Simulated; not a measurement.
## SiC: a changed input and its effect

System: SiC (F-43m, 2 atoms in the cell).
Method of run A: DFT HSE06, scalar-relativistic, plane waves, PAW, no spin polarisation.

Text and figures count atoms from 1; the logs count them from 0 in places.

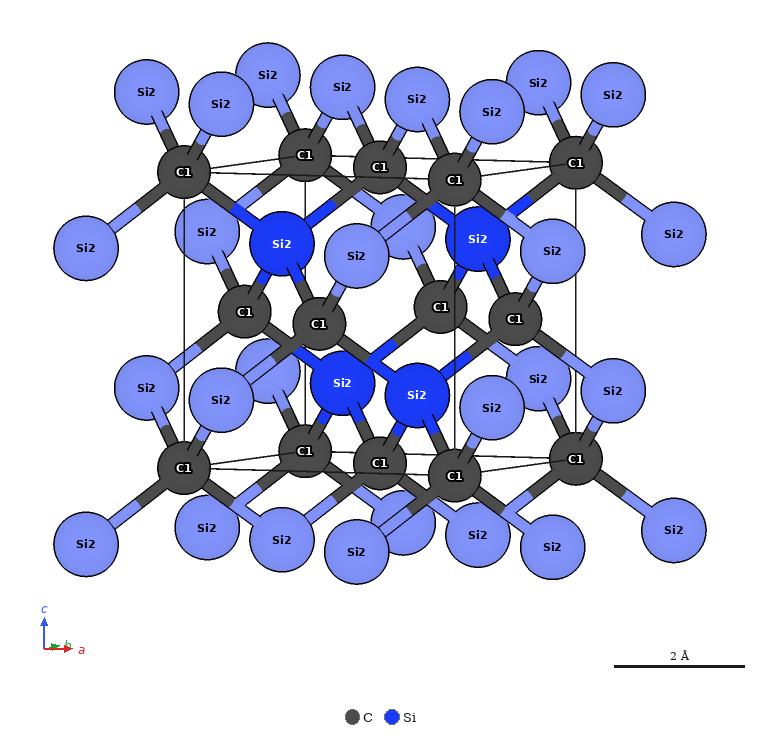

Fig. 1: The input geometry (ball-and-stick view of the cell 4 times as large as that of the calculation, set on its symmetry axes, seen at an oblique angle; neighbours outside the cell are drawn fainter; atoms are numbered from 1 in the order of the input). Near neighbours in the crystal (not all of them lie inside the picture): C has 4 Si at 1.99 Å; Si has 4 C at 1.99 Å.

## The input, run A
```yaml
crystal:
  lattice:
    - [0.0, 2.2928561845, 2.2928561845]
    - [2.2928561845, 0.0, 2.2928561845]
    - [2.2928561845, 2.2928561845, 0.0]
  atoms:
    - { symbol: C, position: [0.0, 0.0, 0.0] }
    - { symbol: Si, position: [0.25, 0.25, 0.25] }
basis:
  ecutwfc: 420
kpoints:
  mp_grid: { grid: [6, 6, 6] }
hamiltonian:
  xc: hse06
scf:
  occupations: { method: gaussian, width: 0.05 }
output:
  forces: true
  stress: true
  eigenvalues: true
```

Launched with:
```bash
dft run input.yaml --threads 4 --pin off --max-ram 12288MiB --backend cpu --events-out ev --progress --plain --runs-dir out
```

Hardware: 4 threads of Intel Xeon (Granite Rapids), 176 GiB of memory available, shared host.

## Output, shortened to warnings, some set-up lines, iterations and results (run A)
```
Warning: output.stress: scf.convergence.dr2_threshold = 1e-7 eV (the SCF's general default) is looser than the 2e-10 eV advised for a printed stress (1e-10 eV for each atom of the cell: 2). What an SCF threshold leaves in a stress goes as its square root, and in the free energy as the threshold itself, and one threshold admits the most on a small cell: of the crystals measured, under no hybrid …
Warning: output.stress: scf.exx.energy_threshold = 1e-6 eV is looser than the 2e-8 eV advised for a stress under a hybrid functional (1e-8 eV for each atom of the cell: 2). Every SCF of the exchange loop can meet its threshold on dr2 while the loop round them stops early: no threshold on dr2 bounds what that leaves in the stress. Set scf.exx.energy_threshold to 2e-8 eV or tighter. The threshold …
Basis set: ecut = 420 eV, 459 PW (Γ), exchange–correlation on 48×48×48 points (8 copies of the dense FFT grid, shifted against one another)
Symmetry: 24 space group operations
k-points: 16 of 216 (time reversal used)
Initial density: superposition of atomic densities (neutral atoms: chi_scale 0, normalization atom), corrected by the library's trained network
[...]
SCF iter   1: F=—  HF=-886.908630 eV  |F-HF|=—  |Δ(HF+E_count)|=         —  Δρ=2.98e-3  dr2=2.63e-3  ethr=1.77e-3  ⟨swp⟩=6.4  Hψ=613  notcnv=0
SCF iter   2: F=—  HF=-886.908133 eV  |F-HF|=—  |Δ(HF+E_count)|=   4.98e-4  Δρ=1.12e-3  dr2=2.45e-4  ethr=3.01e-6  ⟨swp⟩=2.0  Hψ=475  notcnv=0
SCF iter   3: F=-886.908124 eV  HF=-886.908101 eV  |F-HF|=2.29e-5  |Δ(HF+E_count)|=   3.15e-5  Δρ=4.29e-4  dr2=2.34e-5  ethr=3.01e-6  ⟨swp⟩=2.2  Hψ=200  notcnv=0
SCF 1 stopped early in 3 iterations: F = -886.908124 eV  dr2 = 2.34e-5
SCF iter   1: F=—  HF=-887.441432 eV  |F-HF|=—  |Δ(HF+E_count)|=         —  Δρ=5.73e-3  dr2=5.07e-3  ethr=2.92e-6  ⟨swp⟩=6.4  Hψ=661  notcnv=0
SCF iter   2: F=—  HF=-887.439402 eV  |F-HF|=—  |Δ(HF+E_count)|=   2.03e-3  Δρ=2.52e-3  dr2=1.08e-3  ethr=2.92e-6  ⟨swp⟩=3.1  Hψ=258  notcnv=0
SCF iter   3: F=—  HF=-887.441618 eV  |F-HF|=—  |Δ(HF+E_count)|=   2.22e-3  Δρ=6.09e-4  dr2=7.45e-5  ethr=2.92e-6  ⟨swp⟩=3.2  Hψ=261  notcnv=0
SCF iter   4: F=—  HF=-887.441598 eV  |F-HF|=—  |Δ(HF+E_count)|=   1.99e-5  Δρ=1.52e-4  dr2=7.66e-6  ethr=7.74e-7  ⟨swp⟩=2.0  Hψ=197  notcnv=0
SCF iter   5: F=-887.441620 eV  HF=-887.441621 eV  |F-HF|=8.31e-7  |Δ(HF+E_count)|=   2.29e-5  Δρ=9.37e-5  dr2=1.91e-6  ethr=6.00e-8  ⟨swp⟩=3.2  Hψ=325  notcnv=0
SCF 2 stopped early in 5 iterations: F = -887.441620 eV  dr2 = 1.91e-6
SCF iter   1: F=—  HF=-887.441615 eV  |F-HF|=—  |Δ(HF+E_count)|=         —  Δρ=2.09e-5  dr2=9.38e-8  ethr=3.79e-7  ⟨swp⟩=4.4  Hψ=347  notcnv=0
SCF iter   2: F=-887.441615 eV  HF=-887.441614 eV  |F-HF|=2.86e-9  |Δ(HF+E_count)|=   7.16e-9  Δρ=6.98e-6  dr2=9.28e-9  ethr=1.12e-9  ⟨swp⟩=3.1  Hψ=246  notcnv=0
SCF 3 converged in 2 iterations: F = -887.441615 eV  dr2 = 9.28e-9
  Residual-converged pass: ⟨swp⟩=3.0  Hψ=256  notcnv=0  max |occ|·‖R‖ = 2.3e-6 eV (tolerance 2.4e-6 eV)  dr2=9.41e-9  dr2_onsite=2.84e-10  max |Δocc| = 2.0e-238
hybrid outer 2: dexx = +4.514e-8 eV, tail = 1.97e-8 eV, Δε = 1.46e-3 eV (about 1.30e-4 eV left of the loop's levels)
hybrid SCF converged: 2 outer / 7 inner (+3 warm-up), last move |dexx| = 4.51e-8 eV, tail = 1.97e-8 eV
Stability not checked: this state was not tested for a lower state beside it, because the functional holds exact exchange (a hybrid, or Hartree-Fock), whose exchange loop this test does not read (fock_operator; see scf.lower_state_search)
Free energy (F): -887.441615 eV
Frozen-core exchange: fock
Harris-Foulkes:  -887.441615 eV  (|F-HF|=2.86e-9)
Internal energy: -887.441615 eV  (E = F + TS)
E sigma→0 (E₀):  -887.441615 eV
Fermi energy:    8.255800 eV
--- Per-component energies (eV) ---
  E_band       = 8.189605
  E_kinetic    = 127.852982
  E_local      = -112.450621  (includes V_loc(G=0)·N_el)
  E_nonlocal   = 48.834356
  E_hartree    = 33.656795
  E_xc         = -83.657787
  E_vxc        = -85.696292  (∫ρ·V_xc dr)
  E_exx        = -14.485479  (= α·E_x^exact, valence–valence)
  E_paw        = -616.473245  (= ΣΔE_a)
  E_vpaw       = -8.693270  (= ΣTr[D̂ρ^β])
  E_aug_tail   = 0.000015  (compensation charges beyond the density's cutoff)
  E_ewald      = -270.642294
  E_core_change = -0.076335  (= ΣΔE_core)
  E_smearing   = -0.000000  (= −TS)
  E_closure    = -0.000001  (closes the sum)
  Σ components = -887.441615   (vs F -887.441615, Δ=1.14e-13)
--- Forces (eV/Å), atoms counted from 1 ---
  atom   1  C      0.00000000    -0.00000000     0.00000000
  atom   2  Si    -0.00000000     0.00000000     0.00000000
  max |Σ_I F_I| component: 7.40e-17 eV/Å
--- Stress (GPa, compression-positive) ---
      -27.145127       0.000000      -0.000000
        0.000000     -27.145127       0.000000
       -0.000000       0.000000     -27.145127
  P = ⅓ Tr σ = -27.1451 GPa (-271.451 kbar)
```

For run B the input was changed thus:
```diff
-    - [0.0, 2.2928561845, 2.2928561845]
-    - [2.2928561845, 0.0, 2.2928561845]
-    - [2.2928561845, 2.2928561845, 0.0]
+    - [0.0, 2.4699044516, 2.4699044516]
+    - [2.4699044516, 0.0, 2.4699044516]
+    - [2.4699044516, 2.4699044516, 0.0]
```

How does run B compare with run A?

With the same functional and potentials, run B lies 681.7 meV per atom higher. The pressure goes from −27.15 to −41.23 GPa. The volume per atom goes from 12.05 to 15.07 Å³. The SCF takes 12 iterations against 10. The plane waves at Γ go from 459 to 609.

## Output, shortened to warnings, some set-up lines, iterations and results (run B)
```
Warning: output.stress: scf.convergence.dr2_threshold = 1e-7 eV (the SCF's general default) is looser than the 2e-10 eV advised for a printed stress (1e-10 eV for each atom of the cell: 2). What an SCF threshold leaves in a stress goes as its square root, and in the free energy as the threshold itself, and one threshold admits the most on a small cell: of the crystals measured, under no hybrid …
Warning: output.stress: scf.exx.energy_threshold = 1e-6 eV is looser than the 2e-8 eV advised for a stress under a hybrid functional (1e-8 eV for each atom of the cell: 2). Every SCF of the exchange loop can meet its threshold on dr2 while the loop round them stops early: no threshold on dr2 bounds what that leaves in the stress. Set scf.exx.energy_threshold to 2e-8 eV or tighter. The threshold …
Basis set: ecut = 420 eV, 609 PW (Γ), exchange–correlation on 48×48×48 points (8 copies of the dense FFT grid, shifted against one another)
Symmetry: 24 space group operations
k-points: 16 of 216 (time reversal used)
Initial density: superposition of atomic densities (neutral atoms: chi_scale 0, normalization atom), corrected by the library's trained network
[...]
SCF iter   1: F=—  HF=-885.735773 eV  |F-HF|=—  |Δ(HF+E_count)|=         —  Δρ=3.72e-3  dr2=5.95e-3  ethr=1.77e-3  ⟨swp⟩=6.0  Hψ=594  notcnv=0
SCF iter   2: F=—  HF=-885.735006 eV  |F-HF|=—  |Δ(HF+E_count)|=   7.67e-4  Δρ=1.49e-3  dr2=9.00e-4  ethr=7.44e-5  ⟨swp⟩=2.6  Hψ=235  notcnv=0  defer=1
SCF iter   3: F=-885.735031 eV  HF=-885.735032 eV  |F-HF|=1.14e-6  |Δ(HF+E_count)|=   2.61e-5  Δρ=2.43e-4  dr2=1.42e-5  ethr=1.50e-7  ⟨swp⟩=3.4  Hψ=484  notcnv=0
SCF 1 stopped early in 3 iterations: F = -885.735031 eV  dr2 = 1.42e-5
SCF iter   1: F=—  HF=-886.078392 eV  |F-HF|=—  |Δ(HF+E_count)|=         —  Δρ=6.15e-3  dr2=8.05e-3  ethr=1.78e-6  ⟨swp⟩=6.8  Hψ=689  notcnv=0
[... 5 lines ...]
SCF iter   1: F=—  HF=-886.078209 eV  |F-HF|=—  |Δ(HF+E_count)|=         —  Δρ=2.96e-5  dr2=2.64e-7  ethr=3.67e-7  ⟨swp⟩=3.9  Hψ=335  notcnv=0
SCF iter   2: F=—  HF=-886.078209 eV  |F-HF|=—  |Δ(HF+E_count)|=   4.01e-8  Δρ=1.02e-5  dr2=2.46e-8  ethr=2.51e-9  ⟨swp⟩=3.0  Hψ=252  notcnv=0
SCF iter   3: F=—  HF=-886.078209 eV  |F-HF|=—  |Δ(HF+E_count)|=   3.13e-8  Δρ=7.04e-6  dr2=1.68e-8  ethr=2.09e-10  ⟨swp⟩=2.6  Hψ=219  notcnv=0  defer=4
SCF iter   4: F=-886.078209 eV  HF=-886.078209 eV  |F-HF|=2.63e-10  |Δ(HF+E_count)|=   3.51e-9  Δρ=2.79e-6  dr2=8.69e-10  ethr=1.88e-10  ⟨swp⟩=2.2  Hψ=202  notcnv=0  defer=1
SCF 3 converged in 4 iterations: F = -886.078209 eV  dr2 = 8.69e-10
  Residual-converged pass: ⟨swp⟩=3.0  Hψ=253  notcnv=0  max |occ|·‖R‖ = 2.3e-6 eV (tolerance 2.4e-6 eV)  dr2=7.83e-10  dr2_onsite=3.66e-11  max |Δocc| = 5.3e-246
hybrid outer 2: dexx = +4.086e-8 eV, tail = 2.33e-9 eV, Δε = 5.69e-4 eV (about 1.74e-5 eV left of the loop's levels)
hybrid SCF converged: 2 outer / 9 inner (+3 warm-up), last move |dexx| = 4.09e-8 eV, tail = 2.33e-9 eV
Stability not checked: this state was not tested for a lower state beside it, because the functional holds exact exchange (a hybrid, or Hartree-Fock), whose exchange loop this test does not read (fock_operator; see scf.lower_state_search)
Free energy (F): -886.078209 eV
Frozen-core exchange: fock
Harris-Foulkes:  -886.078209 eV  (|F-HF|=2.63e-10)
Internal energy: -886.078209 eV  (E = F + TS)
E sigma→0 (E₀):  -886.078209 eV
Fermi energy:    6.036757 eV
--- Per-component energies (eV) ---
  E_band       = -5.576926
  E_kinetic    = 118.278678
  E_local      = -126.421045  (includes V_loc(G=0)·N_el)
  E_nonlocal   = 47.537497
  E_hartree    = 36.108784
  E_xc         = -81.065893
  E_vxc        = -82.313622  (∫ρ·V_xc dr)
  E_exx        = -13.504138  (= α·E_x^exact, valence–valence)
  E_paw        = -615.693717  (= ΣΔE_a)
  E_vpaw       = -7.867501  (= ΣTr[D̂ρ^β])
  E_aug_tail   = 0.000012  (compensation charges beyond the density's cutoff)
  E_ewald      = -251.242050
  E_core_change = -0.076335  (= ΣΔE_core)
  E_smearing   = -0.000000  (= −TS)
  E_closure    = -0.000001  (closes the sum)
  Σ components = -886.078209   (vs F -886.078209, Δ=0.00e0)
--- Forces (eV/Å), atoms counted from 1 ---
  atom   1  C      0.00000000    -0.00000000    -0.00000000
  atom   2  Si    -0.00000000     0.00000000     0.00000000
  max |Σ_I F_I| component: 9.25e-18 eV/Å
--- Stress (GPa, compression-positive) ---
      -41.227415       0.000000       0.000000
       -0.000000     -41.227415       0.000000
       -0.000000       0.000000     -41.227415
  P = ⅓ Tr σ = -41.2274 GPa (-412.274 kbar)
```

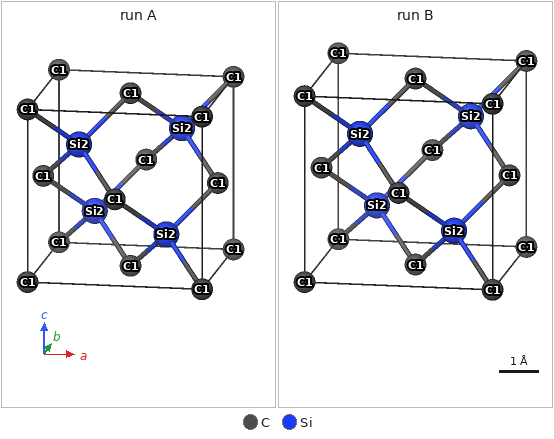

Fig. 2: The two input geometries at one scale (ball-and-stick view of the cell 4 times as large as that of the calculation, set on its symmetry axes, seen at an oblique angle). The atoms keep their places relative to the cell (all moves are under 0.005 Å). Cell: a = b = c 4.586 → 4.940 Å (+7.7 %). Volume +25.0 %. Among the contacts that change: C1–Si2 1.986 → 2.139 Å.

## The two runs side by side

```tsv
quantity	run A	run B
outcome	converged	converged
free energy per atom (eV)	−443.7208	−443.0391
gap on the mesh (eV)	2.30	2.33
pressure (GPa)	−27.15	−41.23
volume per atom (Å³)	12.05	15.07
largest force (eV/Å)	0.000	0.000
SCF iterations	10	12
irreducible k-points	16	16
plane waves at Γ	459	609
wall time (shared host)	4.7 s	5.2 s
```

For both runs: Warnings: the exchange loop's threshold is looser than advised for the stress; the SCF threshold is looser than advised for the printed stress. For run A: The cell is under a tension of 27 GPa at this level, so it is not at its volume of zero pressure. For run B: The cell is under a tension of 41 GPa at this level, so it is not at its volume of zero pressure.
